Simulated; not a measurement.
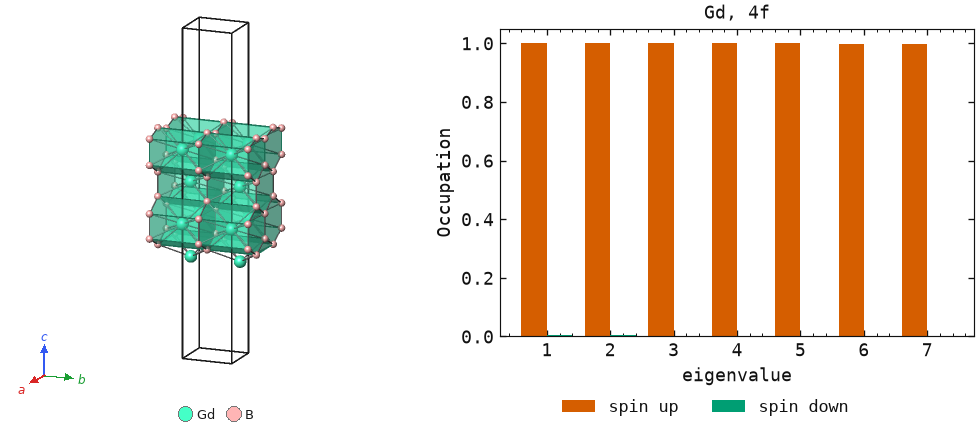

Eigenvalues of the local occupation matrix of the f shell (Löwdin-orthogonalised atomic projectors). The structure is drawn too. System: a (100) slab cut from GdB2 (P6/mmm), ended by B above and Gd below, 12 atoms in the cell. Method: DFT PBE+U, scalar-relativistic, plane waves, PAW, Ueff = 6 eV on Gd f, spin-polarised, 8×7×1 k mesh, Gaussian smearing of 0.1 eV.

Counting eigenvalues over 0.6 as filled, Gd has 7 filled f states (f⁷), 7 up and 0 down; the eigenvalues sum to 7.0.

The run may have settled in a state above the lowest, so this need not be the ground state. Spin-orbit coupling is left out, which matters for Gd. Open shells can settle in several states, and this one need not be the lowest.

Run time: the PBE+U single point behind this (12 atoms in its input) needed 2.5 min of wall time on 4 threads of Arm Neoverse V2, with a peak memory of 3.2 GiB. The host was shared with other jobs. The program was a development build.
